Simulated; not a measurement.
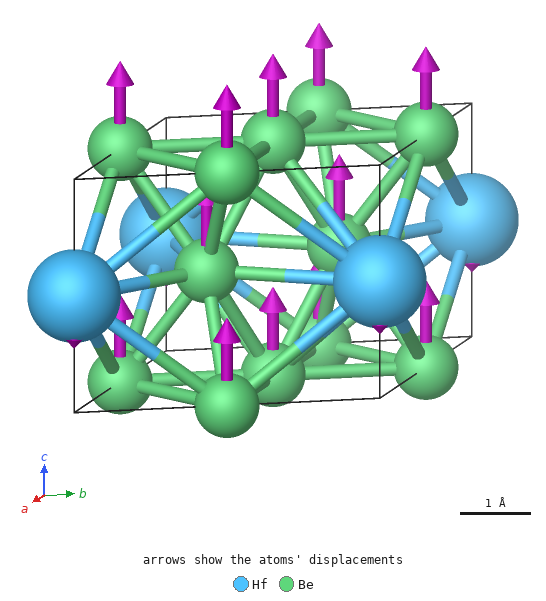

The lowest optical mode of crystalline HfBe$_{5}$ (a generated structure), space group P6/mmm (No. 191), at the zone centre. The purple arrows give the relative displacements of the atoms. Style: ball-and-stick. Shown: the cell of the calculation, slightly off an axis.

These are results of DFT PBE, scalar-relativistic, plane waves, PAW, not measurements. (plane-wave cutoff 420 eV; k-point mesh 12 × 12 × 12; occupations fermi dirac; smearing width 0.15 eV; no spin polarisation)

The frequencies depend somewhat on the k-mesh and the smearing.

**Is this crystal at a minimum with respect to the drawn distortion?**

Yes: this softest mode has a real frequency, and so have all others here. That speaks for this wave vector alone: the rest of the zone isn't judged here. This is the A₂u mode at 243 cm⁻¹, the lowest optical level, infrared-active by symmetry. The Be (2d) and Be (3f) sublattices move against the Hf sublattice, along c; the kinetic energy is shared as Be 80 %, Hf 20 %. In this calculation the crystal has no gap, so free carriers would screen its infrared response.

Time and hardware: the PBE phonon run behind this took 28 min of wall time on one thread of Intel Xeon 6975P-C (Granite Rapids), with a peak memory of 1.8 GiB. Command: `dft run input.yaml --threads 1 --pin off --max-ram 2560MiB --backend cpu --events-out ev --progress --plain --runs-dir out`. The host was shared with other jobs. The program was a development build.
